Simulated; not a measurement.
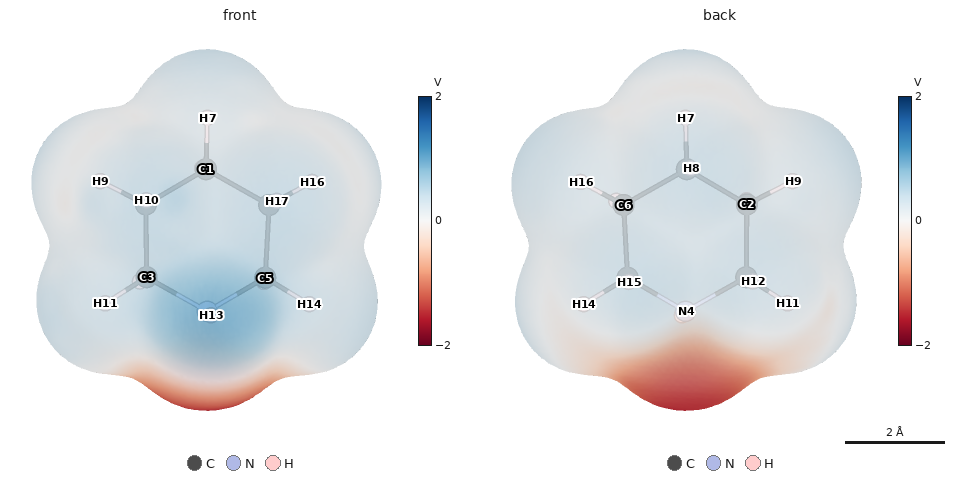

*C5H11N. The electrostatic potential painted on the density surface at 0.001 e/bohr³, seen from the front and from behind; the colour scale runs from red (negative) to blue (positive).*

Geometry: PBE0-D4/def2-TZVP.

Method: RKS PBE0-D4/def2-TZVPP.

The calculation's input:

```
crystal:
  periodic: [false, false, false]
  atoms:
    - {symbol: C, position_ang: [-0.190754, -0.176319, 1.321226]}
    - {symbol: C, position_ang: [1.169231, -0.390366, 0.669866]}
    - {symbol: C, position_ang: [1.005129, -0.783035, -0.794521]}
    - {symbol: N, position_ang: [0.186342, 0.136288, -1.566054]}
    - {symbol: C, position_ang: [-1.106007, 0.371392, -0.945257]}
    - {symbol: C, position_ang: [-1.024623, 0.809296, 0.513224]}
    - {symbol: H, position_ang: [-0.075911, 0.168407, 2.352921]}
    - {symbol: H, position_ang: [-0.719556, -1.136941, 1.370340]}
    - {symbol: H, position_ang: [1.738989, -1.157300, 1.204813]}
    - {symbol: H, position_ang: [1.753367, 0.536914, 0.729315]}
    - {symbol: H, position_ang: [1.978833, -0.876361, -1.283350]}
    - {symbol: H, position_ang: [0.531562, -1.772005, -0.849767]}
    - {symbol: H, position_ang: [0.675915, 1.017713, -1.672293]}
    - {symbol: H, position_ang: [-1.650317, 1.108156, -1.542474]}
    - {symbol: H, position_ang: [-1.676626, -0.564506, -1.007431]}
    - {symbol: H, position_ang: [-2.030387, 0.903905, 0.935677]}
    - {symbol: H, position_ang: [-0.565195, 1.804770, 0.563766]}
basis:
  gaussian: {orbitals: def2-TZVPP}
hamiltonian: {xc: pbe0, dispersion: d4}
output: {orbitals: {seedname: orbitals}}
```

Launched as:

```sh
dft run in.yaml --threads 2 --pin off --events-out ev --progress --plain --max-ram 22528MiB --backend cuda --devices 0, --max-vram 18GiB
```

> Describe the electrostatic potential map.

The most negative region (about −1.5 V, or −35 kcal/mol for a unit charge) lies over N4, the most positive (about +1.0 V, or +23 kcal/mol for a unit charge) over H13. N4 is a likely acceptor of a hydrogen bond.

Time and hardware: the PBE0-D4/def2-TZVPP single point behind this (17 atoms in its input) took 2.2 s on one NVIDIA H100 GPU, with 2 threads of AMD EPYC 7R13. The host and GPU were shared, and the program was a development build.
